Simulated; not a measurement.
## Run report: NaI, Wannier-function calculation

NaI (F-43m, 2 atoms in the cell), computed with maximally localised Wannier functions of PBE bands, plane waves, PAW, no spin polarisation.

The structure was built on a prototype by a generator. The geometry comes from this level: r2SCAN. It belongs to a series of runs on one base structure; here: anion s p.

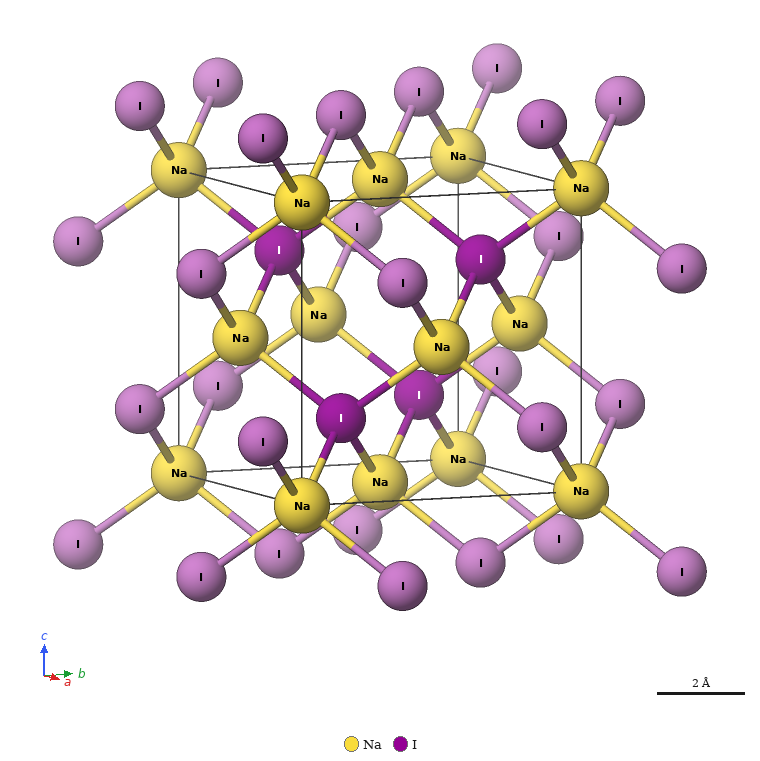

**Figure 1.** The structure as given in the input (ball-and-stick view of the cell 4 times as large as that of the calculation, set on its symmetry axes, seen slightly off an axis; neighbours outside the cell are drawn fainter). An atom can appear more than once, as a periodic image.

**Summary**

```csv
quantity,value
outcome,converged
space group (tolerance 0.01 Å),F-43m (216)
electrons treated,26
free energy,−9001.7877 eV
total spread of the Wannier functions,6.597 Å²
Fermi energy,0.586 eV
gap on the k-point mesh,3.83 eV
hardware,"4 threads of Arm Neoverse V2, 24 GiB of memory available, shared host"
wall time,2.5 s (CPU time 9.1 s)
peak memory,0.36 GiB
```

**Remarks**

Spin-orbit coupling is left out, which matters for I.

**Input**
```yaml
crystal:
  lattice:
    - [0.0, 3.5431916338, 3.5431916338]
    - [3.5431916338, 0.0, 3.5431916338]
    - [3.5431916338, 3.5431916338, 0.0]
  atoms:
    - { symbol: Na, position: [0.0, 0.0, 0.0] }
    - { symbol: I, position: [0.25, 0.25, 0.25] }
kpoints:
  mp_grid: { grid: [6, 6, 6] }
  band_path:
    path:
      - [[0.0, 0.0, 0.0], [-0.5, -0.5, -3.55923333674e-34], [-0.375, -0.375, 0.25]]
      - [[-0.375, -8.909405668334e-17, 0.375], [0.0, 0.0, 0.0], [8.592392192321e-18, 8.592392192321e-18, 0.5], [-0.5, -0.25, 0.25], [-0.5, -0.5, -3.55923333674e-34]]
    npoints: 10
hamiltonian:
  xc: pbe
scf:
  occupations: { method: fixed }
  n_extra_bands: 6
output:
  forces: false
  stress: false
  eigenvalues: true
  wannier:
    kmesh: [6, 6, 6]
    projections: [{ species: I, l: s, shell: 5 }, { species: I, l: p, shell: 5 }]
    minimise: true
    write_hr: true
    conv_tol: 1.0e-08
    max_iter: 3000
```

**File wannier.win**
```
! dft wannier90 interface
! projections by site (counted from 0) and shell: 1 5S, 1 5P
! states of the run's bands (counted from 1): 10-13
! their least projectability: 0.9827
num_bands = 4
num_wann  = 4
num_iter  = 2000
conv_tol = 1e-8
conv_window = 5
guiding_centres = true
write_hr = true

begin unit_cell_cart
Ang
                      0.0             3.5431916338             3.5431916338
             3.5431916338                      0.0             3.5431916338
             3.5431916338             3.5431916338                      0.0
end unit_cell_cart

begin atoms_frac
Na                       0.0                      0.0                      0.0
I                       0.25                     0.25                     0.25
end atoms_frac

mp_grid = 6 6 6
```

Command:
```bash
dft run input.yaml --threads 4 --pin off --max-ram 3686MiB --backend cpu --events-out ev --progress --plain --runs-dir out
```

**Output**
```
scf.n_extra_bands = 6 over 13 filled bands (N_el = 26.0): the run solves 19 bands
Engine: dft, aarch64-unknown-linux-gnu
Pseudopotentials: kind: paw
Pseudopotential: Na, paw, valence charge 9, recommended cutoff 420 eV (normal), Na.paw
Pseudopotential: I, paw, valence charge 17, recommended cutoff 420 eV (normal), I.paw
Functional definition: PBE
  parameter kappa = 0.804
  parameter beta = 0.06672455060314922
  exchange = pbe_x(kappa = kappa, mu = beta*pi^2/3)
  correlation = pbe_c(beta = beta)
Crystal: 2 atoms, lattice volume = 88.964 Å³
Basis set: ecut = 420 eV, 1807 PW (Γ)
Bands: 19, of which v1, the nominal top of the filled ones, is band 13 counted from 1 (12 counted from 0)
Symmetry: 24 space group operations
Space group: F-43m (ITA 216), of the structure as read, at distance tolerance 4.5e-5 Å
k-points: 16 of 216 (time reversal used)
Non-local potential: Na, projectors of the file, l = 0: 3, l = 1: 2, l = 2: 1
Non-local potential: I, projectors of the file, l = 0: 2, l = 1: 2, l = 2: 2, l = 3: 2
PAW form: soft (Blöchl's): semilocal exchange-correlation on the pseudo side does not see the compensation charge
PAW one-centre angular grid: Na, 110 points (default); XC on 64 Gauss nodes
PAW one-centre angular grid: I, 590 points (default); XC on 64 Gauss nodes
Initial density: superposition of atomic densities (neutral atoms: chi_scale 0, normalization atom), corrected by the library's trained network
Initial wavefunctions: pseudopotential atomic-orbital guess
Functional: x = pbe(κ = 0.804, μ = 0.2195149727645171), c = pbe(β = 0.06672455060314922)
SCF iter   1: F=—  HF=-9001.788192 eV  |F-HF|=—  |Δ(HF+E_count)|=         —  Δρ=5.82e-4  dr2=3.61e-4  ethr=1.77e-3  ⟨swp⟩=5.1  Hψ=1296  notcnv=0  defer=63
preconditioner: auto → none  [insulator: Δε(μ)=3.812 eV  Ē_g=11.187 eV  n_scr=14 (ndim 8)  ℏωp=11.1 eV  f_vac=0.305  ε∞_Penn≈2.0]
SCF iter   2: F=—  HF=-9001.787792 eV  |F-HF|=—  |Δ(HF+E_count)|=   4.00e-4  Δρ=5.28e-4  dr2=4.65e-4  ethr=1.39e-6  ⟨swp⟩=3.2  Hψ=766  notcnv=0  defer=61
SCF iter   3: F=—  HF=-9001.787671 eV  |F-HF|=—  |Δ(HF+E_count)|=   1.21e-4  Δρ=2.85e-4  dr2=1.16e-4  ethr=1.39e-6  ⟨swp⟩=2.2  Hψ=406  notcnv=0  defer=61
SCF iter   4: F=—  HF=-9001.787672 eV  |F-HF|=—  |Δ(HF+E_count)|=   1.14e-6  Δρ=7.06e-5  dr2=6.15e-6  ethr=4.45e-7  ⟨swp⟩=3.0  Hψ=457  notcnv=0  defer=61
SCF iter   5: F=—  HF=-9001.787674 eV  |F-HF|=—  |Δ(HF+E_count)|=   2.17e-6  Δρ=1.21e-5  dr2=7.51e-8  ethr=2.37e-8  ⟨swp⟩=3.0  Hψ=442  notcnv=0  defer=58
SCF iter   6: F=-9001.787674 eV  HF=-9001.787674 eV  |F-HF|=7.63e-9  |Δ(HF+E_count)|=   4.26e-9  Δρ=3.41e-6  dr2=1.38e-8  ethr=2.89e-10  ⟨swp⟩=8.1  Hψ=1512  notcnv=0
SCF 1 converged in 6 iterations: F = -9001.787674 eV  dr2 = 1.38e-8
  greatest PAW one-centre occupation: 0.999 electrons in one spin orbital (limit 2), on the Na atom at site 0 (counted from 0), in its partial waves of l = 0
```

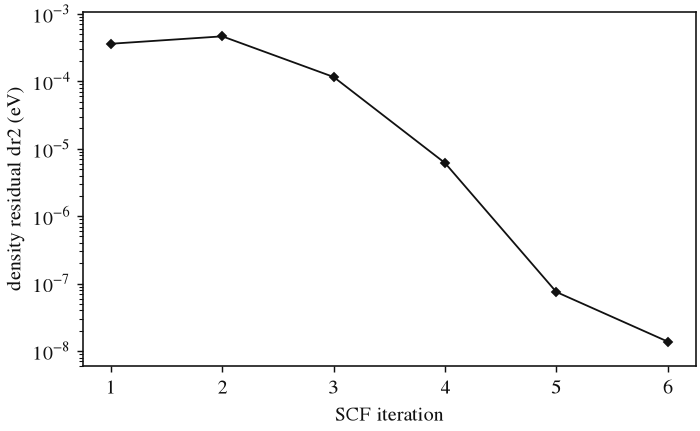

**Figure 2.** Convergence of the self-consistent field: density residual dr2 against the SCF iteration. The residual falls almost steadily, with no more than small rises.

```
NSCF: frozen V_eff on 62 k-points
NSCF: frozen V_eff on 19 k-points
the Wannier pass solved 19 of the 216 points of its mesh, and has the states at the others by symmetry: states obtained by the crystal's operations at points that were solved too leave a residual of 2.95e-13 eV (read by the count's bands and the next), within 6.67e-6 eV
SCF converged after 6 iterations
Free energy (F): -9001.787674 eV
Harris-Foulkes:  -9001.787674 eV  (|F-HF|=7.63e-9)
Internal energy: -9001.787674 eV  (E = F + TS)
E sigma→0 (E₀):  -9001.787674 eV
Fermi energy:    0.586360 eV
--- Per-component energies (eV) ---
  E_band       = -667.849566
  E_kinetic    = 309.625496
  E_local      = -3866.608185  (includes V_loc(G=0)·N_el)
  E_nonlocal   = 25.161220
  E_hartree    = 1750.463918
  E_xc         = -167.076669
  E_vxc        = -178.694926  (∫ρ·V_xc dr)
  E_paw        = -5080.477667  (= ΣΔE_a)
  E_vpaw       = -458.265960  (= ΣTr[D̂ρ^β])
  E_aug_tail   = -0.000038  (compensation charges beyond the density's cutoff)
  E_ewald      = -1972.875748
  E_smearing   = -0.000000  (= −TS)
  E_closure    = -0.000000  (closes the sum)
  Σ components = -9001.787674   (vs F -9001.787674, Δ=0.00e0)
--- Band table (eV; the first three rows and the last of 16) ---
  k-point 0: bands = ["-49.5841", "-42.0660", "-42.0660", "-42.0660", "-42.0638", "-42.0638", "-21.5016", "-21.5016", "-21.5016", "-9.8463", "0.5864", "0.5864", "0.5864", "4.4116", "8.5058", "8.5058", "8.5058", "10.3062", "10.3062"]
  k-point 1: bands = ["-49.5841", "-42.0660", "-42.0660", "-42.0660", "-42.0638", "-42.0638", "-21.5023", "-21.5017", "-21.5017", "-9.8150", "0.2012", "0.5518", "0.5518", "4.9901", "8.1425", "8.6556", "8.6556", "9.8985", "9.8985"]
  k-point 2: bands = ["-49.5841", "-42.0660", "-42.0660", "-42.0659", "-42.0638", "-42.0638", "-21.5036", "-21.5019", "-21.5019", "-9.7508", "-0.3893", "0.4854", "0.4854", "5.8145", "8.0430", "8.4569", "8.4569", "10.5188", "10.5188"]
  k-point 15: bands = ["-49.5841", "-42.0660", "-42.0659", "-42.0659", "-42.0638", "-42.0637", "-21.5042", "-21.5026", "-21.5024", "-9.6758", "-0.3927", "-0.0114", "0.1498", "6.3536", "7.3784", "8.7639", "9.0304", "11.2463", "12.0438"]
Wannier search: line search 1 of at most 3000: gauge-dependent spread (as the search counts it) 2.4955148 Å², largest recent change 9.6e-3 Å² and fall left 1.5e-6 Å² against conv_tol 1.0e-8 Å², 0 stops escaped
```

**File wannier.spreads.toml**
```
omega_i_ang2 = 5.5020515263996685
omega_d_ang2 = 0.000057264366336783126
omega_od_ang2 = 1.0949186904659942
omega_total_ang2 = 6.597027481232
least_projectability = 0.9826715434376152
b_vectors_match_mmn = true
n_iter = 26
converged = true
rejected_fitted_steps = 0

[[wannier]]
r = [1.4221722059928816, 2.1210194226179304, 2.1210194213937696]
spread = 1.6492568428147063

[[wannier]]
r = [2.121019436702653, 1.4221722260708676, 2.1210194139879324]
spread = 1.6492568626815256

[[wannier]]
r = [1.4221722261251968, 1.422172205960361, 1.4221722232250258]
spread = 1.6492568813037627

[[wannier]]
r = [2.1210193989858146, 2.1210194129433635, 1.422172208565808]
spread = 1.6492568944315433

[[curvature_check]]
after_line_search = 8
omega_tilde_before_ang2 = 2.4955110869513444
krylov_steps = 27
lowest_ritz_value_ang2 = -3.237020641117666
residual_ang2 = 8.339853939593445e-11
settled = true
first_negative_step = 2
curvature_along_ang2 = -0.1284294463656314
angle_rad = 1.5707963267948963
omega_tilde_after_ang2 = 2.3053393597547625
outcome = "escaped"

[[curvature_check]]
after_line_search = 26
omega_tilde_before_ang2 = 1.094975954832331
krylov_steps = 14
lowest_ritz_value_ang2 = 0.35828714928337924
residual_ang2 = 1.2472706219964799e-9
settled = true
outcome = "no-negative-curvature"
```

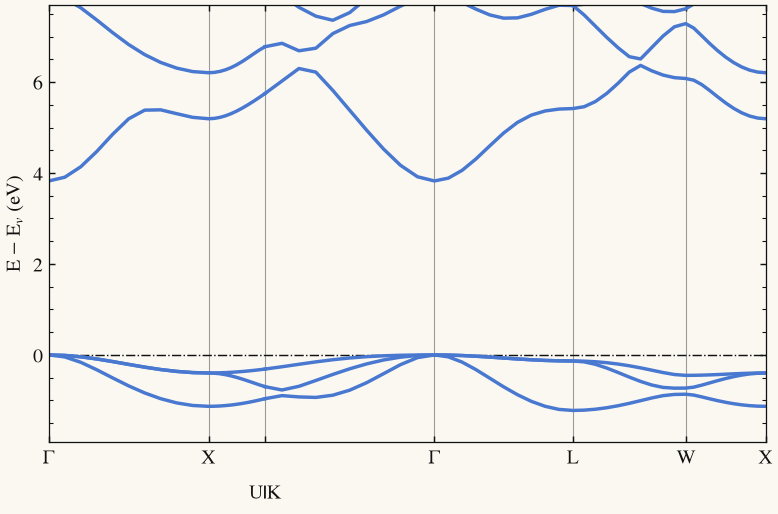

**Figure 3.** Band structure along Γ–X–U|K–Γ–L–W–X, with energies from the valence-band top. There is a gap of 3.83 eV on this path, direct, at Γ.
